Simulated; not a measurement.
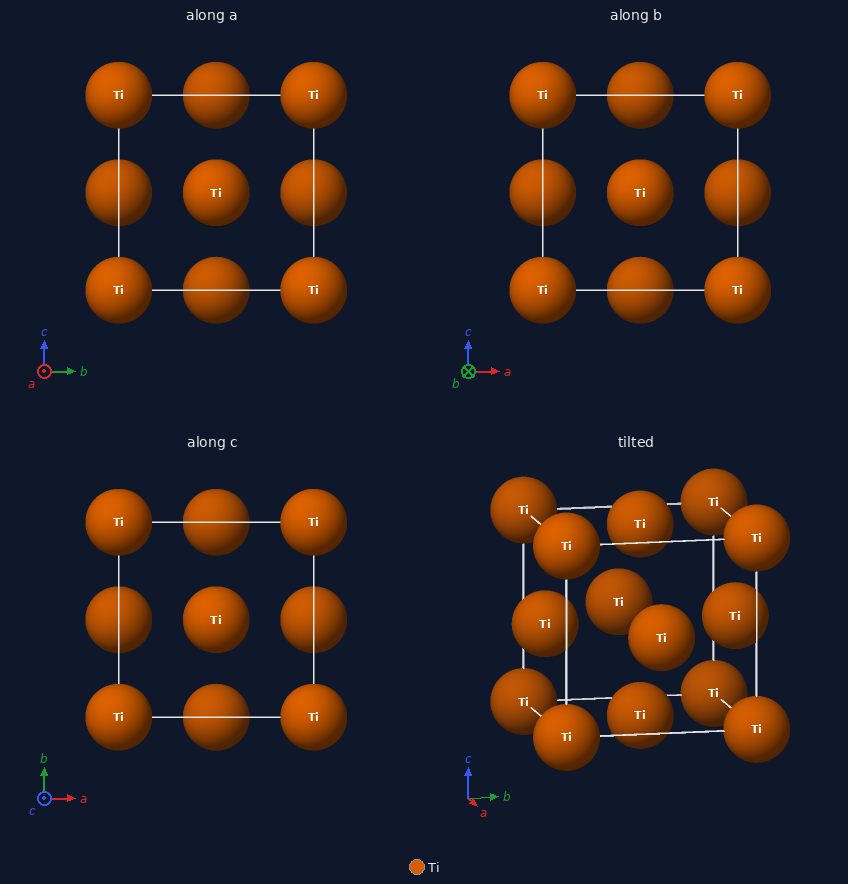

The crystal in a spheres-only representation, seen along the a axis, along the b axis, along the c axis and slightly off an axis. One conventional unit cell is outlined, and atoms on its boundary appear in each equivalent place.

Lattice parameters: a = 4.112 Å, b = 4.112 Å, c = 4.112 Å, α = 90.00°, β = 90.00°, γ = 90.00°.

Question: Reconstruct the structure as a table of Wyckoff sites.

Answer: Space group Fm-3m (No. 225).
| atom | site | x | y | z |
| --- | --- | --- | --- | --- |
| Ti | 4a | 0.0000 | 0.0000 | 0.0000 |

Origin of the cell: a structure type filled with this element by a generator (whether the element takes this form wasn't checked). The cell was then set to another volume. A calculation with the program used it as input.

The PBE single point with spin-orbit coupling behind this needed 6.9 s (wall time) on 4 threads (processor not recorded). The program was a development build.
